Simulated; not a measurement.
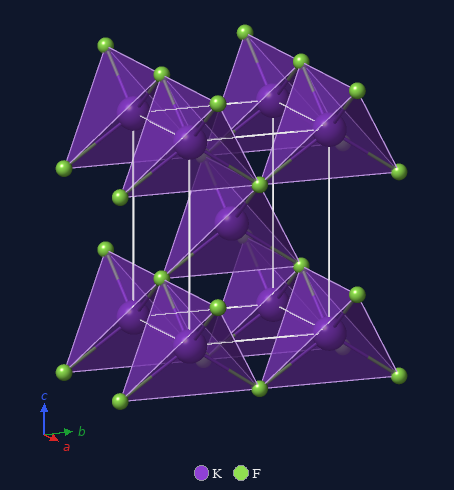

A polyhedral picture of a crystal structure, seen slightly off an axis. The frame is the conventional unit cell; atoms at its boundary are shown with their periodic copies. Some neighbours outside the box are added.

KF, space group Imm2 (No. 44), a = 4.051 Å, b = 4.252 Å, c = 5.871 Å, α = 90.00°, β = 90.00°, γ = 90.00°. The initial geometry was a structure type filled with these elements by a generator (whether the compound takes this form wasn't checked). The cell was then strained or its atoms displaced on purpose. A calculation with the program used it as input.

This one geometry was computed with an electronic-structure code (DFT, plane waves, PAW) at three levels of theory: r2SCAN, HSE06 and PBE. It was relaxed with r2SCAN and then strained.

Q: How does the band gap change with the level of theory?

A: PBE: a gap of 5.16 eV, indirect; r2SCAN: a gap of 5.74 eV, indirect; HSE06: a gap of 7.03 eV, indirect.

Q: Collect the results in a table.

A:
| level | cutoff (eV) | k-mesh of the run's cell | gap (eV) | pressure (GPa) |
| --- | --- | --- | --- | --- |
| r2SCAN | 500 | 8×8×8 | 5.74 | 0.0 |
| HSE06 | 420 | 6×6×6 | 7.03 | 0.4 |
| PBE | 420 | 8×8×8 | 5.16 | 0.9 |

Gaps are taken on the k-mesh, the band path or extra points of each run.

Wall times with 2 atoms in the input: PBE single point, 1.8 s; r2SCAN single point, 4.7 s; HSE06 single point, 35 s. They ran on 4 threads (processor not recorded). This isn't a like-for-like benchmark. The program was a development build.
